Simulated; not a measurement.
## Electronic structure of Si₂₁H (cell charge −1, with a compensating background) (cell with a defect) in real space

Input file:

```
crystal:
  lattice:
    - [10.862, 0.0, 0.0]
    - [0.0, 10.862, 0.0]
    - [0.0, 0.0, 10.862]
  atoms:
    - { symbol: Si, position: [0.12649544, 0.12443679, 0.12451374] }
    - { symbol: Si, position: [0.99901218, 0.25079673, 0.24788111] }
    - { symbol: Si, position: [0.12660634, 0.3742992, 0.37529372] }
    - { symbol: Si, position: [0.24977042, 0.00134608, 0.24810335] }
    - { symbol: Si, position: [0.37470317, 0.12464642, 0.37604379] }
    - { symbol: Si, position: [0.2489874, 0.24984126, 0.99919181] }
    - { symbol: Si, position: [0.37503886, 0.37553656, 0.12398673] }
    - { symbol: Si, position: [0.00105388, 0.00083004, 0.50046262] }
    - { symbol: Si, position: [0.12582936, 0.12437053, 0.62488686] }
    - { symbol: Si, position: [0.99913849, 0.24975337, 0.75048827] }
    - { symbol: Si, position: [0.12436323, 0.37463473, 0.87436736] }
    - { symbol: Si, position: [0.24922187, 0.99938202, 0.74998834] }
    - { symbol: Si, position: [0.37397136, 0.12521581, 0.87652808] }
    - { symbol: Si, position: [0.25068316, 0.24982339, 0.49918281] }
    - { symbol: Si, position: [0.37431214, 0.37655814, 0.62504678] }
    - { symbol: Si, position: [0.99941356, 0.50017576, 0.00193358] }
    - { symbol: Si, position: [0.12511062, 0.62556822, 0.12527635] }
    - { symbol: Si, position: [0.9996757, 0.74894815, 0.24967838] }
    - { symbol: Si, position: [0.12480768, 0.87554007, 0.3757724] }
    - { symbol: Si, position: [0.25085721, 0.50026292, 0.2508149] }
    - { symbol: Si, position: [0.37430547, 0.62615344, 0.37547222] }
    - { symbol: Si, position: [0.24972556, 0.75044975, 0.99993043] }
    - { symbol: Si, position: [0.37604182, 0.87639921, 0.12701213] }
    - { symbol: Si, position: [0.99871433, 0.49867049, 0.49953557] }
    - { symbol: Si, position: [0.12514734, 0.62580664, 0.62529059] }
    - { symbol: Si, position: [0.99813828, 0.7497181, 0.75076227] }
    - { symbol: Si, position: [0.12521183, 0.87570154, 0.87479532] }
    - { symbol: Si, position: [0.24981517, 0.50017176, 0.75037751] }
    - { symbol: Si, position: [0.37518256, 0.62510956, 0.87438256] }
    - { symbol: Si, position: [0.2503476, 0.75011215, 0.50103985] }
    - { symbol: Si, position: [0.37610377, 0.87517046, 0.6246545] }
    - { symbol: Si, position: [0.49941196, 0.00038989, 7.12e-05] }
    - { symbol: Si, position: [0.62468343, 0.12504014, 0.1244292] }
    - { symbol: Si, position: [0.50064264, 0.24958836, 0.25112733] }
    - { symbol: Si, position: [0.62537147, 0.37554647, 0.37399198] }
    - { symbol: Si, position: [0.75015594, 0.00068179, 0.24912198] }
    - { symbol: Si, position: [0.87475491, 0.12503003, 0.37373585] }
    - { symbol: Si, position: [0.75029015, 0.25077901, 0.99920869] }
    - { symbol: Si, position: [0.87532273, 0.37379186, 0.12496438] }
    - { symbol: Si, position: [0.49851245, 0.00103242, 0.50037645] }
    - { symbol: Si, position: [0.62497734, 0.12428635, 0.62617267] }
    - { symbol: Si, position: [0.50181099, 0.24828947, 0.75113806] }
    - { symbol: Si, position: [0.62649848, 0.37531119, 0.8738959] }
    - { symbol: Si, position: [0.75079483, 0.99983344, 0.74944401] }
    - { symbol: Si, position: [0.87386756, 0.12550685, 0.87572989] }
    - { symbol: Si, position: [0.74942595, 0.25047926, 0.49894647] }
    - { symbol: Si, position: [0.87573823, 0.37504287, 0.62482824] }
    - { symbol: Si, position: [0.49990633, 0.50079993, 0.00069086] }
    - { symbol: Si, position: [0.62548745, 0.62512677, 0.12507165] }
    - { symbol: Si, position: [0.50056931, 0.75021404, 0.25062838] }
    - { symbol: Si, position: [0.62471449, 0.87275839, 0.37595638] }
    - { symbol: Si, position: [0.75201342, 0.50040634, 0.24990779] }
    - { symbol: Si, position: [0.87487438, 0.62489039, 0.37501603] }
    - { symbol: Si, position: [0.74896702, 0.74952394, 0.9990821] }
    - { symbol: Si, position: [0.87522905, 0.8747269, 0.12545591] }
    - { symbol: Si, position: [0.49983916, 0.50090806, 0.50019659] }
    - { symbol: Si, position: [0.62701685, 0.62325413, 0.62440442] }
    - { symbol: Si, position: [0.50082995, 0.75232768, 0.7497711] }
    - { symbol: Si, position: [0.6250402, 0.87479165, 0.87622579] }
    - { symbol: Si, position: [0.74973549, 0.5006261, 0.74970558] }
    - { symbol: Si, position: [0.87382843, 0.62528866, 0.87546325] }
    - { symbol: Si, position: [0.7511906, 0.74989832, 0.49943163] }
    - { symbol: Si, position: [0.8755181, 0.87522163, 0.62525839] }
    - { symbol: H, position: [0.04626592, 0.04740149, 0.04667341] }
    - { symbol: H, position: [0.04808674, 0.95468965, 0.95427351] }
    - { symbol: H, position: [0.95216848, 0.04688775, 0.95405369] }
total_charge: -1
scf:
  occupations: { method: gaussian, width: 0.01 }
output:
  forces: true
  stress: false
  eigenvalues: true
  charged_corrections: { epsilon: 11.7 }
  write_density: true
  write_potential: true
  elf: true
  volumetric_format: npy
kpoints:
  mp_grid: { grid: [2, 2, 2] }
hamiltonian:
  xc: pbe
relax:
  f_tol: 0.01
  max_steps: 60
```

Run with:

```sh
dft run input.yaml --threads 8 --pin off --max-ram 32768MiB --backend cpu --events-out ev --progress --plain --runs-dir out
```

The fields are those of the relaxed geometry.

Level of theory: DFT PBE, scalar-relativistic, plane waves, PAW.

The density is the valence pseudo-density of a PAW calculation; it isn't the true density close to the nuclei.

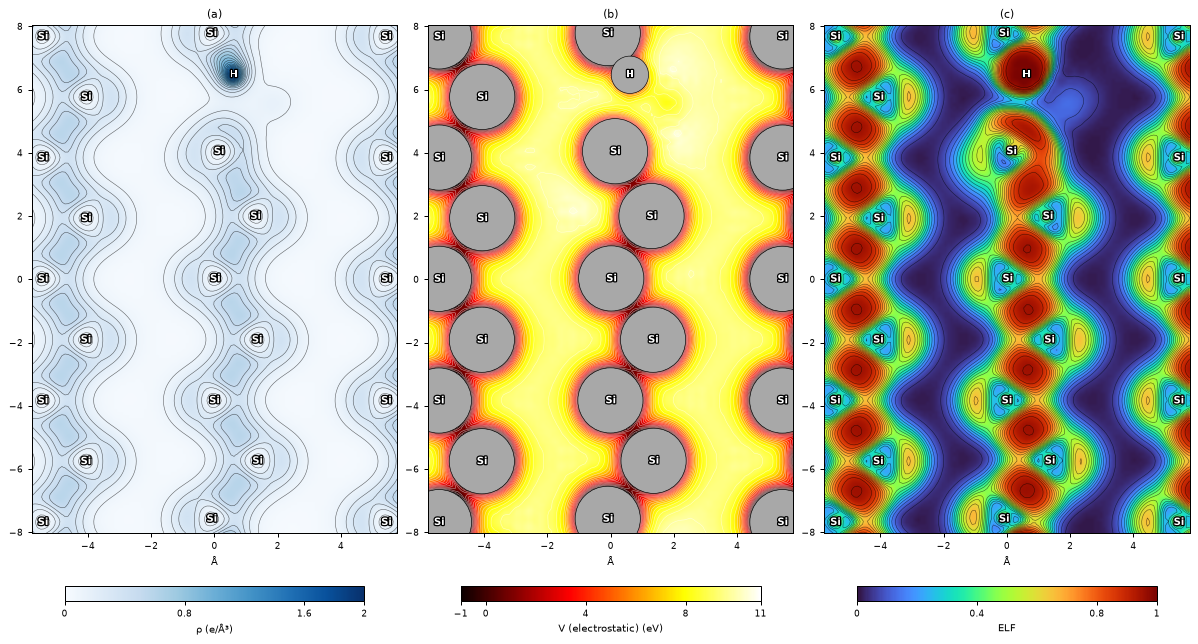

Figure 1. (a) valence charge density (pseudo); (b) electrostatic potential (local pseudopotential plus Hartree) felt by an electron; (c) ELF on the (101) plane of the calculation cell. Grey discs cover the atomic cores in the potential map.

### Interpret the plot.

Atoms in the plane: Si and H.
Si–H (1.49 Å): the density is about 0.73 e/Å³ at the midpoint; the ELF climbs to about 1 towards the hydrogen, as it does in any bond to H (a covalent bond by its length).
Si–Si (2.35 Å): the density is about 0.57 e/Å³ at the midpoint; the ELF peaks at about 0.95 between the atoms, as expected for a shared electron pair.
Between the atoms the lowest density in this plane is 0.02 e/Å³.
The ELF also peaks beside Si, away from the bonds: lone-pair regions.
Outside the cores the potential energy rises away from the atoms and is highest about 1.3 Å from the nearest atoms; its zero is arbitrary.

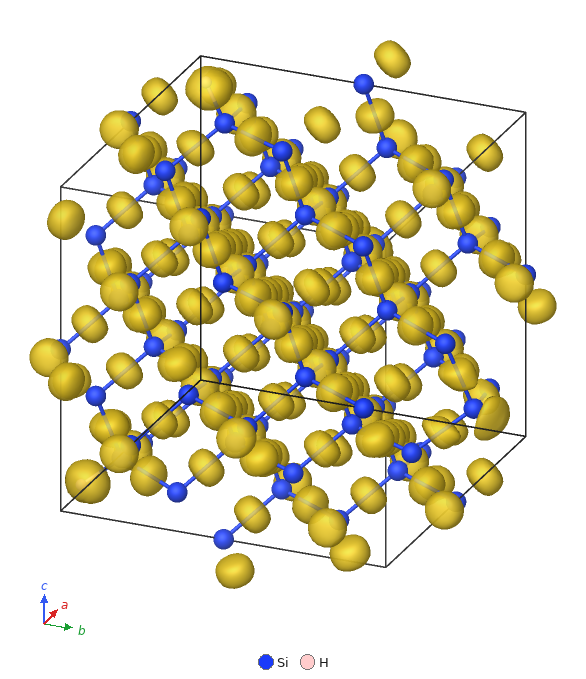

Figure 2. Isosurface of the electron localisation function at 0.85 (yellow), seen at an oblique angle. Core shells and regions of very low density are left out. Sticks mark near contacts.

### Identify the bonds, lone pairs and shells in this picture.

The ELF exceeds this value in 124 regions between bonded Si–Si atoms (shared pairs), three regions around hydrogen nuclei and one lobe on Si, pointing away from the bonds (lone pairs), counted in one cell of 66 atoms. Any copies at cell faces, edges or corners count once.


 Si–Si (2.33 Å): the ELF peaks at about 0.95 between the atoms; localised, covalent bonding.

The PBE relaxation behind this (66 atoms in its input) took 2.9 min (wall time) on 8 threads of Intel Xeon at 2.7 GHz, with a peak memory of 10 GiB. The host was shared, and the program was a development build.
